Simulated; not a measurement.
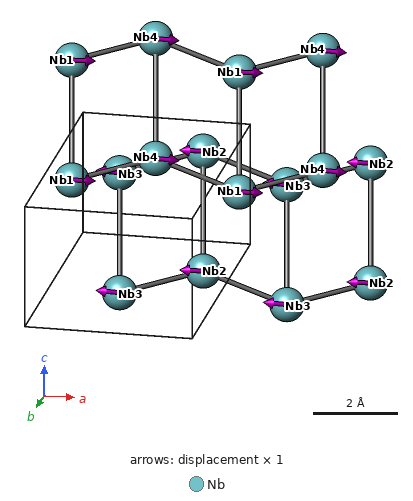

This is a relaxation of a crystal of Nb (built on the N_62 type) (coarse preliminary run). The starting structure is drawn; purple arrows show the displacements (the part carried along by the change of the cell is left out), at their true length.

A ball-and-stick model of the cell of the calculation, repeated 2 × 1 × 2 with one cell outlined, seen from a free direction.

Case: N type (Pnma, No. 62).

Method: DFT PBE, scalar-relativistic, plane waves, PAW. Settings: plane-wave cutoff 420 eV; k-point mesh 4 × 4 × 6; occupations gaussian; smearing width 0.1 eV; no spin polarisation; cell and atoms relaxed; force threshold 0.04 eV/Å; at most 70 steps.

Q: What did the optimiser do to the structure, and how much energy did it gain?

A: The largest moves relative to the cell, 0.60 Å, are those of Nb1, Nb2, Nb3 and Nb4. Nb2 goes along −a. The volume changes by −13.5 %, with a 4.095 → 5.347 Å (+30.6 %), b 6.788 → 4.885 Å (−28.0 %), c 3.053 → 2.811 Å (−7.9 %). Among the contacts that change: Nb1–Nb3 4.169 → 3.088 Å, Nb1–Nb4 2.165 → 2.743 Å, Nb1–Nb2 3.496 → 2.929 Å, Nb1–Nb4 (another image) 3.116 → 3.461 Å. Among the angles between lasting bonds that change: Nb4–Nb1–Nb4 142.1° → 154.2°, Nb1–Nb1–Nb4 71.0° → 77.1°, Nb1–Nb1–Nb4 109.0° → 102.9°. The space group stays Pnma (No. 62). Over 13 accepted moves (16 points after the start) the energy falls by 1815 meV per atom. The largest force component goes from 3.2 to 0.0018 eV/Å. Pressure: 17.88 GPa at the start and 0.09 GPa at the end. The line search rejected the trial step at point 13 of the run, counted from 0. At 2 points the geometry stayed and the basis and grid were re-selected for the new cell (energy shift of 13.0 meV per atom at most each time). The run took roughly 90 core-seconds on a shared host.

Limits of the set-up: the k-point mesh may be coarse for a cell with partly filled bands.
